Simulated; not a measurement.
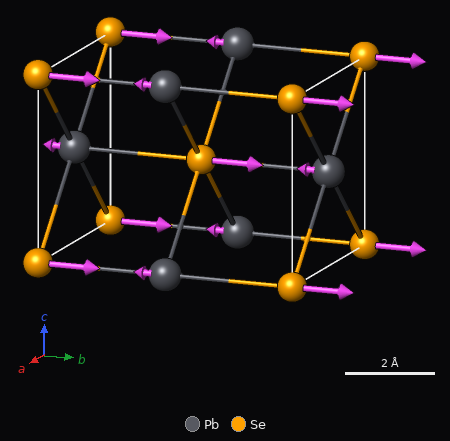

One vibrational mode of solid PbSe (a generated structure) at the zone centre. The pink arrows are the displacements of the atoms (eigenvector over the root of the mass), of arbitrary overall length and sign. The picture is a ball-and-stick view of the conventional cell (2 times the calculation's cell), seen slightly off an axis. Lengths and directions refer to the drawn axes.

Theory: DFT PBE, scalar-relativistic, plane waves, PAW. (plane-wave cutoff 420 eV; k-point mesh 12 × 12 × 12; occupations fixed; no spin polarisation)

Frequencies are those without the non-analytic (LO–TO) term.

Question: Give the character and frequency of this mode.

Answer: This is a triply degenerate mode (one member of the set is drawn) at 3.7 meV, the only optical level. The Se sublattice moves against the Pb sublattice, along b; it stretches short Pb–Se bonds (3.11 Å); the kinetic energy is shared as Se 72 %, Pb 28 %.

Cost: the PBE phonon run behind this took 27 min on one thread of Arm Neoverse V2, with a peak memory of 2.4 GiB. Launch command: `dft run input.yaml --threads 1 --pin off --max-ram 2560MiB --backend cpu --events-out ev --progress --plain --runs-dir out`. The host was shared, so the time is rough. The program was a development build.
